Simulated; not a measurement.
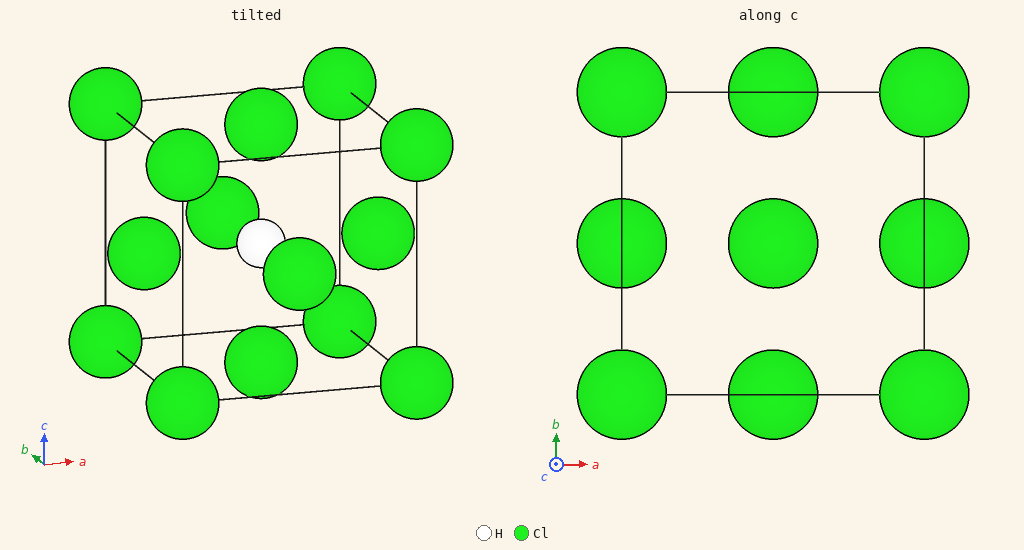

Shown here is a spheres-only view of the crystal, taken slightly off an axis and along the c axis. The parallelepiped is the conventional unit cell. Cell: a = 4.37 Å, b = 4.37 Å, c = 4.37 Å, α = 90.00°, β = 90.00°, γ = 90.00°.

Origin of the cell: a random cell made by a generator, so it need not be a real form of the compound. Earlier steps of the study, as a rule a relaxation of our own, may have changed the cell and positions, so they can lie some per cent off the listed ones. A calculation with the program used it as input.

Question: State composition, symmetry and coordination.

Answer: The material is HCl$_{4}$. The atoms follow space group Pm-3m (No. 221); the Bravais lattice is primitive cubic. With Z = 1, the cell contains 1 H, 4 Cl.

Theory: DFT PBE+D3(BJ), scalar-relativistic, plane waves, PAW. Numerical settings: wavefunction cutoff 420 eV, an 8×8×8 grid in reciprocal space, Gaussian smearing of 0.1 eV, no spin polarisation.

Question: Does it come out as a metal, or with a gap?

Answer: No gap: in this calculation bands cross the Fermi level.

Question: How charged are the atoms, by the Bader scheme?

Answer: H +0.36 e; Cl -0.12 to -0.01 e.

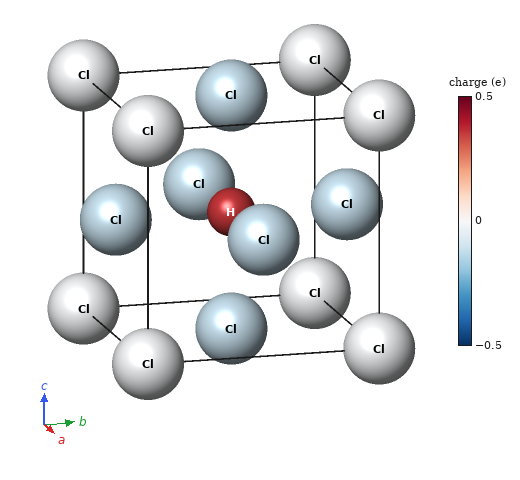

The atoms coloured by those charges. The run's cell of 5 atoms is drawn.

Question: Is the structure relaxed at this level of theory?

Answer: Yes. All forces vanish to within 0.01 eV/Å. The pressure is 0.0 GPa, close to zero.

Timing: the PBE+D3(BJ) single point behind this (5 atoms in its input) needed 63 s (wall time) on one thread of Intel Xeon at 2.5 GHz (Skylake/Cascade Lake), with a peak memory of 0.39 GiB. Command: `dft run input.yaml --threads 1 --pin off --max-ram 2560MiB --backend cpu --events-out ev --progress --plain --runs-dir out`. The host was shared with other jobs. The program was a development build.
